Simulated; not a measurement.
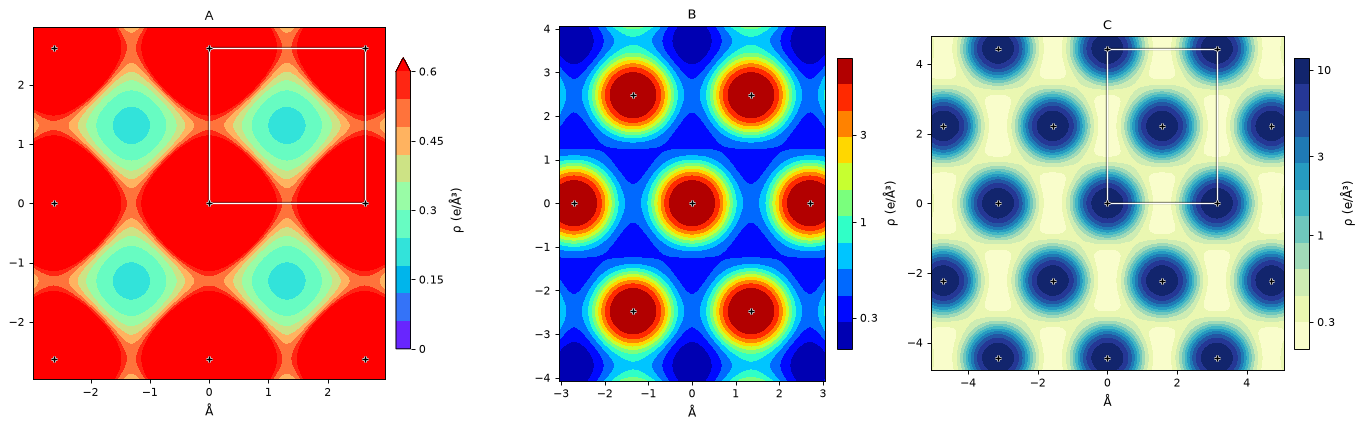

The valence charge density (pseudo) of 3 systems, each on a plane through atoms (crosses mark nuclei in the plane).

Method: DFT, r2SCAN, plane waves (500 eV) with PAW, scalar-relativistic.

System 1: W, the (100) plane of the conventional cell. Space group Pm-3m; set up as W, simple cubic; a generated structure, not necessarily the stable one; a base cell at its own volume.

System 2: Os, the (110) plane of the conventional cell. Space group P6/mmm; set up as Os, omega (AlB2-type); a generated structure, not necessarily the stable one; computed without spin polarisation.

```yaml
crystal:
  lattice:
    - [4.29592, 0.00000, 0.00000]
    - [-2.14796, 3.72038, 0.00000]
    - [0.00000, 0.00000, 2.70444]
  atoms:
    - { symbol: Os, position: [0.00000, 0.00000, 0.00000] }
    - { symbol: Os, position: [0.33333, 0.66667, 0.50000] }
    - { symbol: Os, position: [0.66667, 0.33333, 0.50000] }
```

System 3: Pt, the (101) plane of the conventional cell. Space group Im-3m; set up as Pt, bcc; a generated structure, not necessarily the stable one; a base cell at its own volume.

```xyz
2
Lattice="3.1409 0.0000 0.0000 0.0000 3.1409 0.0000 0.0000 0.0000 3.1409" Properties=species:S:1:pos:R:3 pbc="T T T"
Pt    0.0000    0.0000    0.0000
Pt    1.5704    1.5704    1.5704
```

Q: Match each panel to its system.

A: Panel A is system 1, W: the plane holds W. W–W (2.62 Å): the density is about 0.53 e/Å³ at the midpoint. Panel B is system 2, Os: the plane holds Os. Os–Os (2.70 Å): ρ at the midpoint is about 0.46 e/Å³. Panel C is system 3, Pt: the plane holds Pt. Pt–Pt (2.72 Å): ρ at the midpoint is about 0.4 e/Å³.

Run times: 3 timed runs behind this needed 3.8 to 31 s of wall time each, on one thread of Intel Xeon Platinum 8259CL (Skylake/Cascade Lake). Launch command: `dft run input.yaml --threads 1 --pin off --max-ram 3584MiB --backend cpu --events-out ev --progress --plain --runs-dir out`. The hosts were shared, and the program was a development build.
